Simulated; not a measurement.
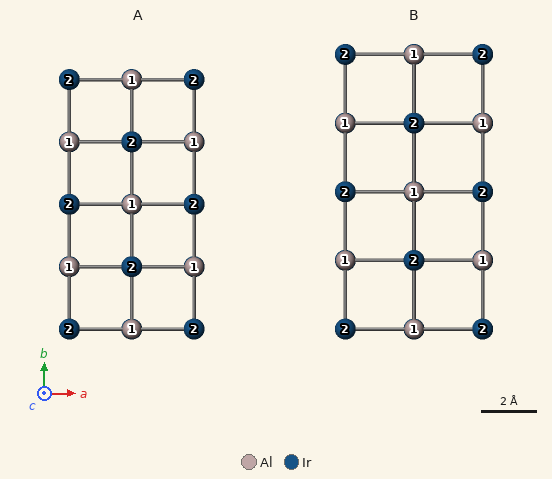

Two geometries of a crystal of AlIr (a generated structure, set up in Fm-3m) (coarse preliminary run), drawn at one scale. One is the start of a relaxation, the other its converged end. Style: ball-and-stick. Shown: the conventional cell (4 times the calculation's cell), repeated 1 × 2 × 1 with one cell outlined, along the c axis. Lengths and directions refer to the drawn axes.

These are results of DFT PBE, scalar-relativistic, plane waves, PAW, not measurements. Settings: plane-wave cutoff 420 eV; k-point mesh 6 × 6 × 6; occupations gaussian; smearing width 0.1 eV; no spin polarisation; cell and atoms relaxed; force threshold 0.04 eV/Å; at most 70 steps.

Q: Which geometry has the lower energy?

A: Structure B is the relaxed one. Over 5 accepted moves (7 points after the start) the energy falls by 1.624 eV per cell of the calculation. All forces vanish by symmetry, so only the cell relaxes. Pressure: 83.38 GPa at the start and 0.09 GPa at the end. The SCF was repeated twice at an unchanged geometry on a basis and grid sized afresh for the cell, which shifted the energy by 16.8 meV per cell of the calculation at most. No atom moves by more than 0.005 Å relative to the cell. The volume changes by +33.3 %, with a = b = c 4.589 → 5.050 Å (+10.1 %). Near-neighbour distances that change, for instance: Al1–Ir2 2.294 → 2.525 Å. The space group stays Fm-3m (No. 225). Cost: 19 s on 1 thread of Intel(R) Xeon(R) Processor @ 2.50GHz (Skylake/Cascade Lake), on a shared host, peak memory 0.3 GiB.
